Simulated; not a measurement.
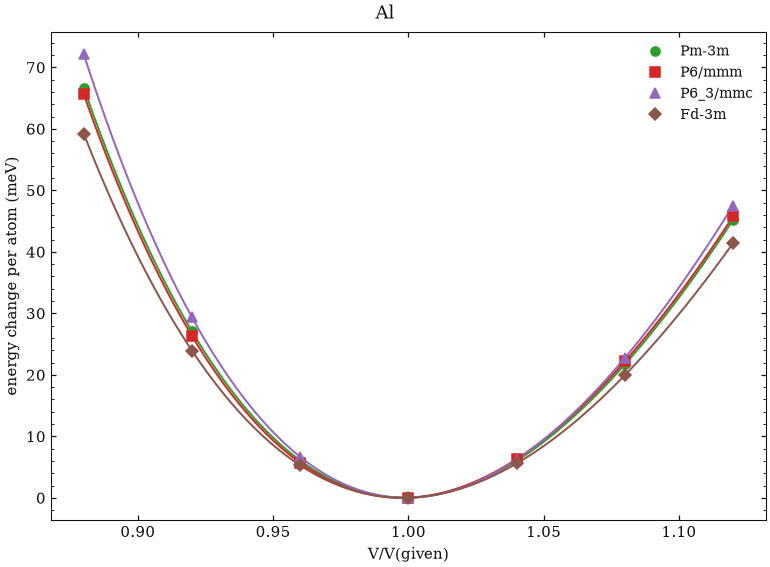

How it was computed, with an electronic-structure code: plane-wave DFT, scalar-relativistic PAW made under PBE with cores redone for the functional, no dispersion; the given relaxed cell is scaled uniformly, energy at zero smearing counts from the unscaled cell, pressure at the given Fermi-Dirac smearing is positive in compression. Level: LDA, no spin polarisation.

wave cutoff 420 eV; smearing width 0.1 eV.

Caption: Energy change per atom against V/V(given), with one curve for each structure, for Al. Each energy curve has its own zero, so the curves don't rank the structures.

Settings that differ: Pm-3m: k mesh 13×13×13; P6/mmm: k mesh 9×9×13; P6_3/mmc: k mesh 14×14×8; Fd-3m: k mesh 10×10×10; V(given) differs: Pm-3m 19.30 Å³/atom, P6/mmm 16.48 Å³/atom, P6_3/mmc 15.93 Å³/atom, Fd-3m 26.32 Å³/atom.

The fitted equilibrium volumes, smallest first, are P6_3/mmc 15.91, P6/mmm 16.44, Pm-3m 19.27, Fd-3m 26.26 Å³/atom. The fitted bulk moduli, smallest first, are Fd-3m 41.4, Pm-3m 62.5, P6/mmm 73.2, P6_3/mmc 80.8 GPa.

Cost: 28 timed runs behind this took 0.38 to 1.4 s of wall time each (median 0.69 s), on 2 threads of Arm Neoverse V2 (where recorded). Some hosts were shared, so the times are rough. The program was a development build.
